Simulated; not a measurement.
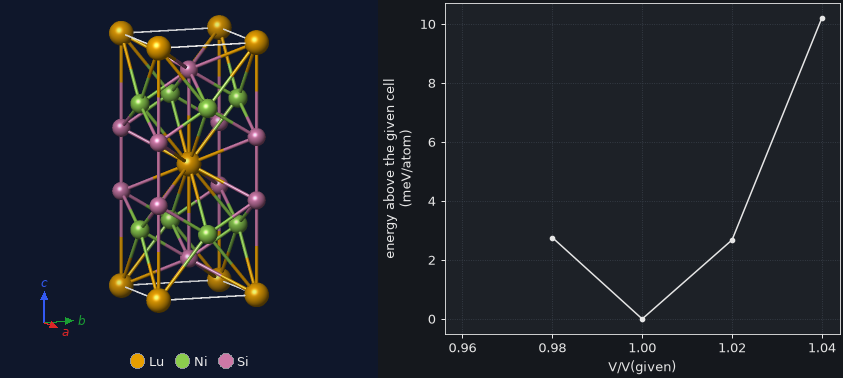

The picture above shows the energy above the given cell against V/V(given) for LuSi₂Ni₂, space group I4/mmm (No. 139) (cell built by us, not taken from a database). The conventional cell is drawn beside the plot.

Cell as given: a = 5.465 Å, b = 5.465 Å, c = 5.465 Å, α = 138.38°, β = 138.38°, γ = 60.32°; 5 atoms.

Method: plane-wave density functional theory, PAW datasets, Gaussian smearing 0.05 eV: equation of state, the given zero-pressure cell scaled in volume with shape and atoms relaxed (as far as symmetry leaves them free). Level: r2SCAN, collinear spin. The state reached is without moments.

- exact exchange fraction: 0
- fraction rule: fixed
- exchange screening: 0 1/Å
- wave cutoff: 500 eV
- k mesh: 8×8×8

V(given) is 14.25 Å³/atom.

The point at V/V(given) 0.96 is left out of the plot. What does the calculation give there?

```
V/V(given)  energy above the given cell (meV/atom)
      0.96                                   11.58
```

Caveats: no spin-orbit coupling, which matters for these elements; in some of the runs the starting moments died away.

Timing: 5 of the runs behind this (r2SCAN fixed-volume relaxation; inputs of 5 atoms) took 2 to 2.4 min of wall time each (median 2.2 min), on 8 threads of AMD EPYC (Zen 3). Launch command: `dft run input.yaml --threads 8 --pin off --max-ram 12288MiB --backend cpu --events-out ev --progress --plain --runs-dir out`. The hosts were shared, and the program was a development build.
